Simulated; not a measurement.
**MoP: band-structure calculation**

The run: band-structure calculation of MoP (P-6m2, 2 atoms in the cell). Method and program: DFT, r2SCAN, PAW with the program's default frozen-core files, scalar-relativistic, no spin polarisation.

It belongs to a series of runs on one base structure; here: volume scaled by 0.85, PAW files. Figures and captions count atoms from 1; the log counts them from 0 in places.

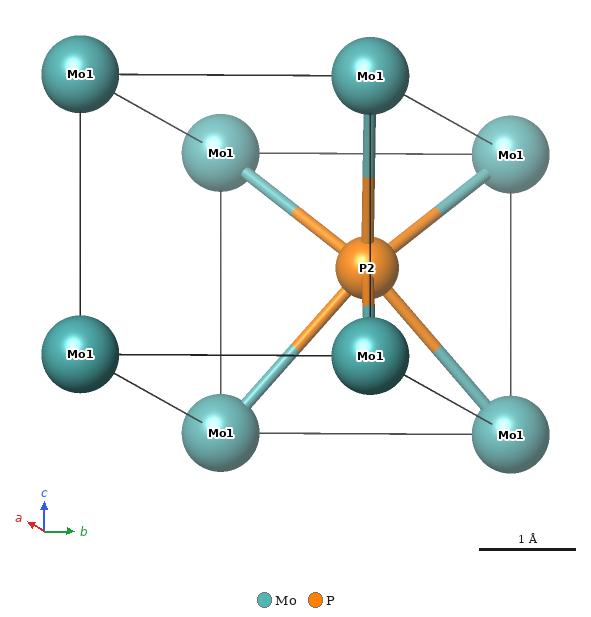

*The structure (ball-and-stick view of the cell of the calculation, seen at an oblique angle; atoms are numbered from 1 in the order of the input).*

Near neighbours in the crystal (not all of them lie inside the picture): Mo has 6 P at 2.33 Å; P has 6 Mo at 2.33 Å.

Input:
```yaml
crystal:
  lattice:
    - [3.0273906866, 0.0, 0.0]
    - [-1.5136953433, 2.6217972418, 0.0]
    - [0.0, 0.0, 3.0741807578]
  atoms:
    - { symbol: Mo, position: [0.0, 0.0, 0.0] }
    - { symbol: P, position: [0.3333333333, 0.6666666667, 0.5] }
kpoints:
  mp_grid: { grid: [13, 13, 11] }
  band_path:
    path:
      - [0.0, 0.0, 0.0]
      - [0.5, 0.0, 0.0]
      - [0.3333333333, 0.3333333333, 0.0]
      - [0.0, 0.0, 0.0]
      - [0.0, 0.0, 0.5]
      - [0.5, 0.0, 0.5]
      - [0.3333333333, 0.3333333333, 0.5]
      - [0.0, 0.0, 0.5]
      - [0.5, 0.0, 0.5]
    npoints: 6
scf:
  occupations: { method: fermi_dirac, width: 0.05 }
hamiltonian:
  xc: r2scan
  pseudopotentials: { kind: paw }
output:
  forces: true
  stress: true
  eigenvalues: true
  efg: { contact_densities: true }
  populations: true
  write_density: true
  write_potential: true
  elf: true
  volumetric_format: npy
```

Machine: 1 thread of AMD EPYC (Zen 3), 16 GiB of memory available, shared host.

Run as:
```bash
dft run input.yaml --threads 1 --pin off --max-ram 2048MiB --backend cpu --events-out ev --progress --plain --runs-dir out
```

Log:
```
Mo: output.efg is read without spin–orbit coupling, which moves field gradients at and beside such atoms by some per cent and up to a factor of two; PAW files take it under magnetization.noncollinear and magnetization.spin_orbit
Engine: dft, x86_64-unknown-linux-gnu
Pseudopotentials: kind: paw
Pseudopotential: Mo, paw, valence charge 14, recommended cutoff 500 eV (meta_gga), Mo.paw
Pseudopotential: P, paw, valence charge 5, recommended cutoff 500 eV (meta_gga), P.paw
Functional definition: r2SCAN
  parameter k0 = 0.174
  parameter k1 = 0.065
  parameter a1 = 4.9479
  exchange = r2scan_x(k0 = k0, k1 = k1, a1 = a1)
  correlation = r2scan_c
Crystal: 2 atoms, lattice volume = 24.400 Å³
Basis set: ecut = 500 eV, 635 PW (Γ), exchange–correlation on 96×96×96 points (64 copies of the dense FFT grid, shifted against one another)
Bands: 14, of which v1, the nominal top of the filled ones, is band 10 counted from 1 (9 counted from 0)
Symmetry: 12 space group operations
Space group: P-6m2 (ITA 187), of the structure as read, at distance tolerance 2.9e-5 Å
k-points: 126 of 1859 (time reversal used)
Non-local potential: Mo, projectors of the file, l = 0: 3, l = 1: 2, l = 2: 2, l = 3: 1
Non-local potential: P, projectors of the file, l = 0: 2, l = 1: 2, l = 2: 2
PAW form: soft (Blöchl's): semilocal exchange-correlation on the pseudo side does not see the compensation charge
PAW frozen core: Mo, regenerated for the run's functional (the file was generated under x = pbe(κ = 0.804, μ = 0.2195149727645171), c = pbe(β = 0.06672455060314922))
PAW frozen core: P, regenerated for the run's functional (the file was generated under x = pbe(κ = 0.804, μ = 0.2195149727645171), c = pbe(β = 0.06672455060314922))
PAW one-centre angular grid: Mo, 590 points (default); XC on 160 Gauss nodes
PAW one-centre angular grid: P, 302 points (default); XC on 160 Gauss nodes
Initial density: superposition of atomic densities (neutral atoms: chi_scale 0, normalization atom), corrected by the library's trained network
Initial wavefunctions: pseudopotential atomic-orbital guess
Functional: x = r2scan, c = r2scan; τ floored in thin density (d = 2e-4 eV/Å³)
SCF iter   1: F=—  HF=-5727.480950 eV  |F-HF|=—  |Δ(HF+E_count)|=         —  Δρ=9.91e-3  dr2=8.20e-3  dr2_τ=5.29e-2  ethr=1.77e-3  ⟨swp⟩=6.0  Hψ=11166  notcnv=0
preconditioner: auto → none  [metal: Δε(μ)=0.034 eV  Ē_g=10.646 eV  σ=0.050 eV  W_gap=0.17  n_scr=8 (ndim 8)  ℏωp=24.9 eV  f_vac=0.000  D(μ)=0.69/eV (n_scr^D=2)  sad-step TF]
SCF iter   2: F=—  HF=-5727.536062 eV  |F-HF|=—  |Δ(HF+E_count)|=   5.51e-2  Δρ=6.51e-3  dr2=3.51e-3  dr2_τ=2.01e-4  ethr=4.32e-5  ⟨swp⟩=2.4  Hψ=4388  notcnv=0  defer=24
SCF iter   3: F=—  HF=-5727.539351 eV  |F-HF|=—  |Δ(HF+E_count)|=   3.29e-3  Δρ=7.08e-4  dr2=8.14e-5  dr2_τ=1.59e-5  ethr=1.85e-5  ⟨swp⟩=2.0  Hψ=3354  notcnv=0  defer=24
SCF iter   4: F=—  HF=-5727.539442 eV  |F-HF|=—  |Δ(HF+E_count)|=   9.08e-5  Δρ=2.43e-4  dr2=7.21e-6  dr2_τ=1.31e-6  ethr=4.28e-7  ⟨swp⟩=2.0  Hψ=2429  notcnv=0  defer=24
SCF iter   5: F=—  HF=-5727.539457 eV  |F-HF|=—  |Δ(HF+E_count)|=   1.51e-5  Δρ=1.65e-4  dr2=9.60e-6  dr2_τ=8.31e-7  ethr=3.79e-8  ⟨swp⟩=2.0  Hψ=2959  notcnv=0  defer=24
SCF iter   6: F=—  HF=-5727.539456 eV  |F-HF|=—  |Δ(HF+E_count)|=   1.73e-6  Δρ=3.90e-5  dr2=5.29e-7  dr2_τ=5.12e-8  ethr=3.79e-8  ⟨swp⟩=2.0  Hψ=2458  notcnv=0  defer=24
SCF iter   7: F=-5727.539455 eV  HF=-5727.539455 eV  |F-HF|=9.15e-9  |Δ(HF+E_count)|=   5.76e-8  Δρ=7.39e-6  dr2=1.50e-8  dr2_τ=1.24e-9  ethr=5.26e-10  ⟨swp⟩=10.1  Hψ=11960  notcnv=0
SCF 1 converged in 7 iterations: F = -5727.539455 eV  dr2 = 1.50e-8
  greatest PAW one-centre occupation: 0.997 electrons in one spin orbital (limit 2), on the Mo atom at site 0 (counted from 0), in its partial waves of l = 0
NSCF: frozen V_eff on 49 k-points
SCF converged after 7 iterations
Free energy (F): -5727.539455 eV
Harris-Foulkes:  -5727.539455 eV  (|F-HF|=9.15e-9)
Internal energy: -5727.534099 eV  (E = F + TS)
E sigma→0 (E₀):  -5727.536777 eV
Entropy (-TS):   -0.005356 eV (-2.678 meV/atom)
Fermi energy:    20.913432 eV
--- Per-component energies (eV) ---
  E_band       = -14.548540
  E_kinetic    = 530.006118
  E_local      = -902.758921  (includes V_loc(G=0)·N_el)
  E_nonlocal   = 177.374376
  E_hartree    = 323.226708
  E_xc         = -243.932870
  E_vxc        = -331.943443  (∫ρ·V_xc dr)
  E_paw        = -3794.536213  (= ΣΔE_a)
  E_vpaw       = -154.248611  (= ΣTr[D̂ρ^β])
  E_aug_tail   = 0.000000  (compensation charges beyond the density's cutoff)
  E_vtau       = 20.564590  (kinetic-family band-sum trace: ∫τ·v_τ [+ j·A + Jᵃ·Aᵃ] dr)
  E_ewald      = -1816.601252
  E_core_change = -0.312046  (= ΣΔE_core)
  E_smearing   = -0.005356  (= −TS)
  E_closure    = 0.000000  (closes the sum)
  Σ components = -5727.539455   (vs F -5727.539455, Δ=0.00e0)
--- Forces (eV/Å), atoms counted from 1 ---
  atom   1  Mo    -0.00000000    -0.00000000     0.00000000
  atom   2  P     -0.00000000    -0.00000000     0.00000000
  max |Σ_I F_I| component: 2.59e-16 eV/Å
--- Stress (GPa, compression-positive) ---
       53.781611       0.000000      -0.000000
        0.000000      53.781611      -0.000000
       -0.000000      -0.000000      53.804831
  P = ⅓ Tr σ = 53.7894 GPa (537.894 kbar)
--- PAW observables at the nuclei: V_zz in 10²¹ V/m², potentials from the cell's mean, atoms counted from 1 ---
  atom   1  Mo V_zz =    +1.075159   η = 0.0000   by run symmetry: allowed
            electrostatic potential = -6362.553604 V   contact ρ = 594828.572506 e/Å³
  atom   2  P  V_zz =    -0.925538   η = 0.0000   by run symmetry: allowed
            electrostatic potential = -1507.795289 V   contact ρ = 15992.207031 e/Å³
--- Band table (eV; the first three rows and the last of 126) ---
  k-point 0: bands = ["-42.1570", "-15.6675", "-15.2929", "-15.2929", "5.0402", "15.4365", "16.9418", "16.9418", "19.9980", "21.1960", "21.1960", "26.0965", "26.0965", "27.4218"]
  k-point 1: bands = ["-42.1539", "-15.7109", "-15.2893", "-15.2893", "5.2155", "15.2997", "17.0158", "17.0158", "19.9484", "20.7739", "20.7739", "26.4848", "26.4848", "27.5275"]
  k-point 2: bands = ["-42.1455", "-15.8259", "-15.2797", "-15.2797", "5.7179", "14.7846", "17.2225", "17.2225", "19.9276", "19.9276", "20.0572", "26.6927", "26.6927", "27.8349"]
  k-point 125: bands = ["-42.0264", "-15.9809", "-15.7780", "-15.6576", "8.7063", "12.4207", "14.2838", "17.0599", "19.0245", "23.0668", "25.6536", "25.9047", "26.3091", "27.2751"]
--- Löwdin populations: 2 sites ---
  site symbol       q [e]
     0     Mo     14.1480
     1      P      4.6765
  spilling = 0.009235 (of n_electrons = 19.000000)
```

File populations.tsv:
```
# site	symbol	l	j	q
# orbitals = lowdin
# n_electrons = 19.000000
# spilling = 0.009235
0	Mo	0_4S	-	1.935625
0	Mo	0_5S	-	0.500665
0	Mo	1_4P	-	5.977008
0	Mo	2_4D	-	5.734740
1	P	0_3S	-	1.263640
1	P	1_3P	-	3.412851
```

File rho_z.tsv:
```
# z_ang	rho[e/angstrom^3]
# format = dft-planar-average/11
# lattice	3.027390687	0.000000000	0.000000000
# lattice	-1.513695343	2.621797242	0.000000000
# lattice	0.000000000	0.000000000	3.074180758
# sites	2
# site	42	0.000000000	-0.000000000	0.000000000
# site	15	0.000000000	1.747864828	1.537090379
0.000000	1.438859e0
0.128091	1.410204e0
0.256182	1.314350e0
0.384273	1.144681e0
0.512363	9.306600e-1
0.640454	7.308243e-1
0.768545	5.909416e-1
0.896636	5.163893e-1
1.024727	4.798539e-1
1.152818	4.541975e-1
1.280909	4.318433e-1
1.409000	4.157583e-1
1.537090	4.099506e-1
1.665181	4.157583e-1
1.793272	4.318433e-1
1.921363	4.541975e-1
2.049454	4.798539e-1
2.177545	5.163893e-1
2.305636	5.909416e-1
2.433726	7.308243e-1
2.561817	9.306600e-1
2.689908	1.144681e0
2.817999	1.314350e0
2.946090	1.410204e0
```

File v_z.tsv:
```
# z_ang	v_es[eV]	v_tot[eV]
# format = dft-planar-average/11
# xc	r2scan
# density_cutoff_ev	2000
# datasets	Mo=:simpson_from_first_knot:soft:shift=0	P=:simpson_from_first_knot:soft:shift=0
# lattice	3.027390687	0.000000000	0.000000000
# lattice	-1.513695343	2.621797242	0.000000000
# lattice	0.000000000	0.000000000	3.074180758
# sites	2
# site	42	0.000000000	-0.000000000	0.000000000
# site	15	0.000000000	1.747864828	1.537090379
0.000000	-2.684227e-1	-1.651071e1
0.128091	3.161196e-1	-1.586373e1
0.256182	1.958495e0	-1.406721e1
0.384273	4.360549e0	-1.144169e1
0.512363	7.101014e0	-8.185105e0
0.640454	9.659559e0	-4.940060e0
0.768545	1.132696e1	-2.626518e0
0.896636	1.155370e1	-1.928520e0
1.024727	1.043140e1	-2.738572e0
1.152818	8.632632e0	-4.405143e0
1.280909	6.934059e0	-6.274476e0
1.409000	5.801473e0	-7.525097e0
1.537090	5.410838e0	-7.915798e0
1.665181	5.801473e0	-7.525097e0
1.793272	6.934059e0	-6.274476e0
1.921363	8.632632e0	-4.405143e0
2.049454	1.043140e1	-2.738572e0
2.177545	1.155370e1	-1.928520e0
2.305636	1.132696e1	-2.626518e0
2.433726	9.659559e0	-4.940060e0
2.561817	7.101014e0	-8.185105e0
2.689908	4.360549e0	-1.144169e1
2.817999	1.958495e0	-1.406721e1
2.946090	3.161196e-1	-1.586373e1
```

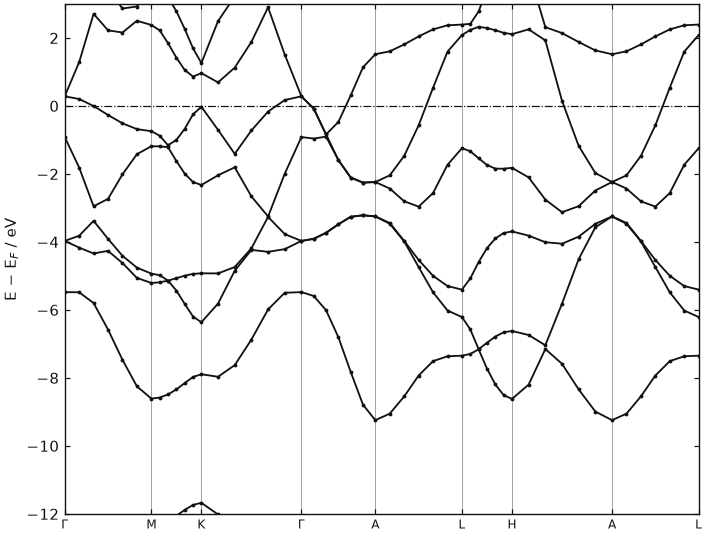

*Band structure along Γ–M–K–Γ–A–L–H–A–L, with energies from the Fermi level.*

Bands cross the Fermi level: a metal at this level of theory.

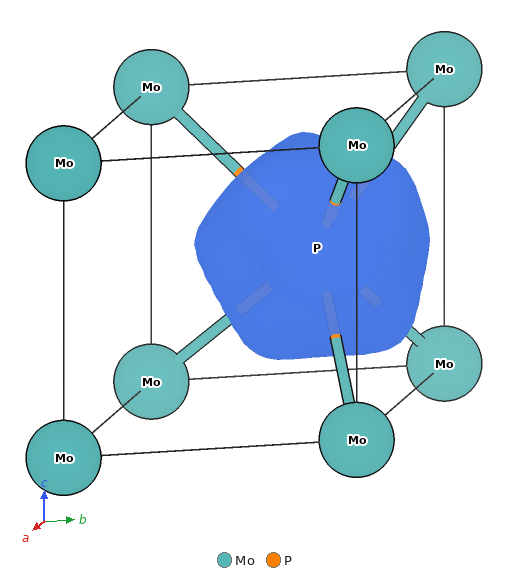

*Isosurface of the electron localisation function at 0.55 (blue), seen slightly off an axis. Only the valence region is drawn (cores and ρ < 0.01 e/Å³ removed). Sticks mark near contacts. The outline is the cell set on symmetry axes.*

Profiles from the grid: Mo–P (2.33 Å): the ELF is about 0.45 at the midpoint. In a PAW calculation such maps are meaningful between the atoms, not at the nuclei.

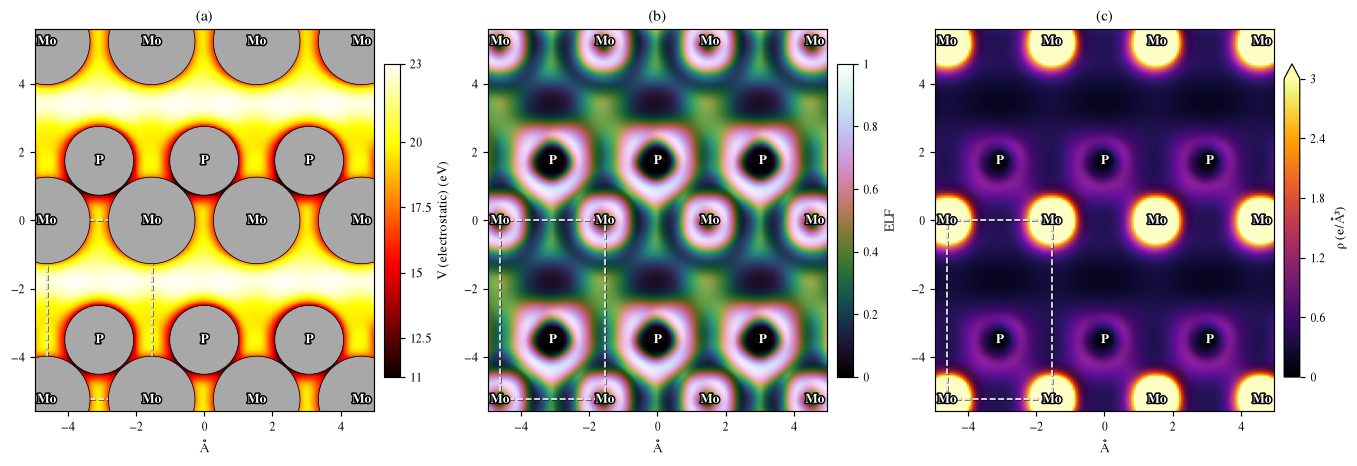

*(a) electrostatic potential (local pseudopotential plus Hartree) felt by an electron; (b) electron localisation function; (c) valence pseudo-density on the (110) plane of the conventional cell. Grey discs, where drawn, cover atomic cores.*

Atoms in the plane: Mo and P. Mo–P (2.33 Å): the density is about 0.68 e/Å³ at the midpoint; the ELF is about 0.45 at the midpoint. Away from the nuclei the density in this plane falls to 0.12 e/Å³ at its lowest. The strong features right at Mo lie inside the PAW spheres (semicore, d or f shells) and say nothing about bonding. Outside the cores the potential energy rises away from the atoms and is highest about 1.9 Å from the nearest atoms; outside the discs it spans about 11 eV, and its zero is arbitrary.

Key numbers:

- outcome: converged
- space group (tolerance 0.01 Å): P-6m2 (187)
- electrons treated: 19
- free energy: −5727.5395 eV
- Fermi energy: 20.913 eV
- pressure: 53.79 GPa
- field gradient V_zz (10²¹ V/m²): Mo 1.08, P −0.93
- electronic character: metal
- largest force (length of the vector): under 0.001 eV/Å
- wall time: 12 s
- peak memory: 0.5 GiB

Warnings of the run: the field gradients leave out spin–orbit coupling. The cell is under a pressure of 54 GPa at this level, so it is not at its volume of zero pressure.
